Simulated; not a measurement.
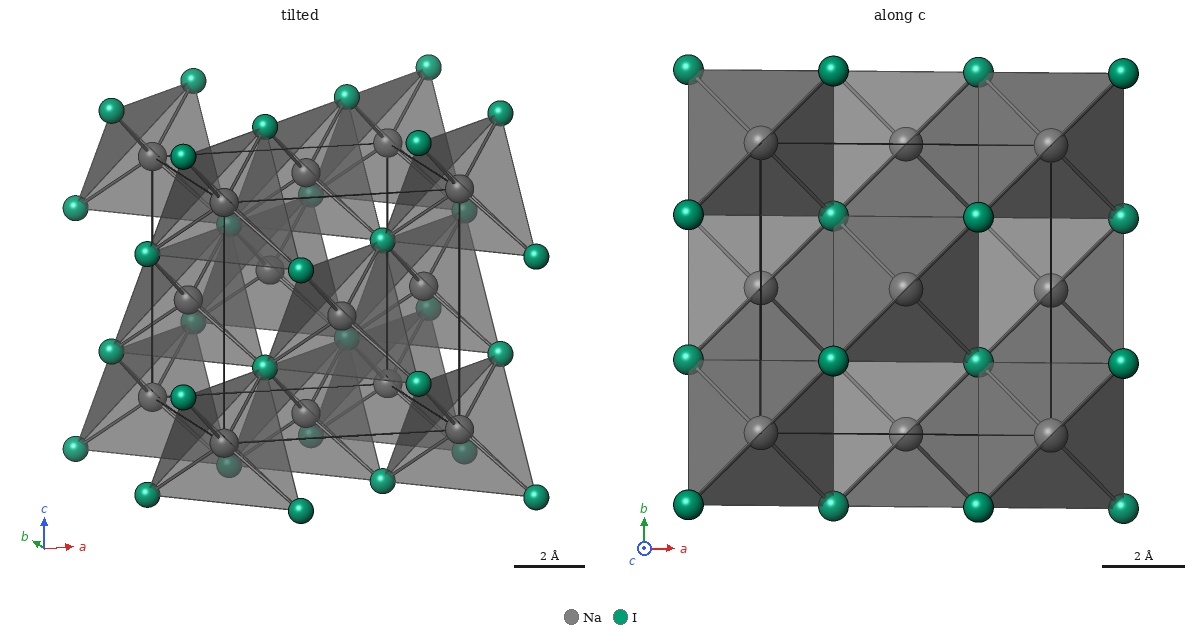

An orthographic polyhedral view of the structure, slightly off an axis and along the c axis. The parallelepiped is the drawn cell (a repeat of the simulation cell). Some atoms of the next cells are drawn as well.

NaI, a = 7.086 Å, b = 7.086 Å, c = 7.086 Å, α = 90.00°, β = 90.00°, γ = 90.50°. Strictly the space group is Imm2 (No. 44, within 0.01 Å). It is a distorted form of a face-centred cubic structure, space group F-43m (No. 216) within 0.25 Å: zinc blende (sphalerite type). The structure was taken from a structure type filled with these elements by a generator (whether the compound takes this form wasn't checked). The cell was then strained or its atoms displaced on purpose. It was the input of a calculation with the program.

This one geometry was computed with an electronic-structure code (DFT, plane waves, PAW) at three levels of theory: HSE06, r2SCAN and PBE. It was relaxed with r2SCAN and then strained.

Q: How does the band gap change with the level of theory?

A: PBE: a gap of 3.81 eV, direct; r2SCAN: a gap of 4.41 eV, direct; HSE06: a gap of 4.80 eV, direct.

Q: Collect the results in a table.

A:
| level | cutoff (eV) | k-mesh of the run's cell | gap (eV) | pressure (GPa) |
| --- | --- | --- | --- | --- |
| HSE06 | 420 | 4×4×4 | 4.80 | 0.2 |
| r2SCAN | 500 | 6×6×6 | 4.41 | 0.0 |
| PBE | 420 | 6×6×6 | 3.81 | 0.4 |

Gaps are taken on the k-mesh, the band path or extra points of each run.

Wall-clock times with 2 atoms in the input: PBE single point, 2.2 s; r2SCAN single point, 4.5 s; HSE06 single point, 22 s. They ran on 4 threads of Arm Neoverse V2. Launch command: `dft run input.yaml --threads 4 --pin off --max-ram 3686MiB --backend cpu --events-out ev --progress --plain --runs-dir out`. This isn't a like-for-like benchmark. The hosts were shared, and the program was a development build.
